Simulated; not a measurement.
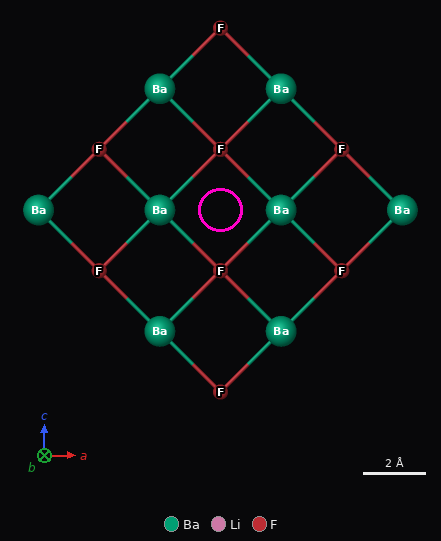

Perfect BaLiF$_{3}$. Style: ball-and-stick. Shown: the atoms within 6.0 Å of one point, in a slice 3.4 Å thick across the line of sight, along the b axis.

Computed with an electronic-structure code, DFT, PBEsol, PAW, plane waves. (plane-wave cutoff 420 eV; k-point mesh 1 × 1 × 1; mesh shifted by (0.25, 0.25, 0.25); collinear spin) Fermi-Dirac smearing of 0.01 eV. The axes drawn are those of the host's conventional cell.

An extra lithium atom is put between the host's atoms (an interstitial) at the ringed place, in charge state 0. The supercell has 40 sites, and the atoms are relaxed at the host's cell.

**Predict the relaxed surroundings of the defect.**

The Li atom starts with 4 F at 1.98 Å, 2 Ba at 1.98 Å around its place and ends with 4 F at 1.90 Å. Of the host's atoms, a barium atom moves furthest from its site, by 0.40 Å. The cell's net moment is 1.00 μB.

The relaxed defect, seen from the same direction:

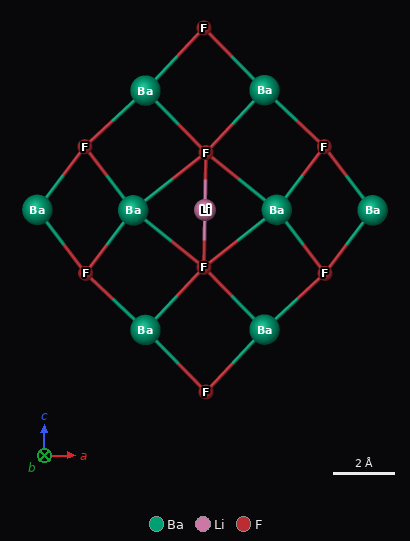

Limits of the set-up: the periodic images lie only 7.9 Å apart, so the values are limited by the cell's size.

The PBEsol relaxation behind this (41 atoms in its input) took 45 s of wall time on 7 threads of Arm Neoverse V2. Launch command: `dft run in.yaml --threads 7 --pin off --max-ram 13300MiB --runs-dir r --events-out ev --progress --plain`. The machine was shared with other jobs. The program was a development build.
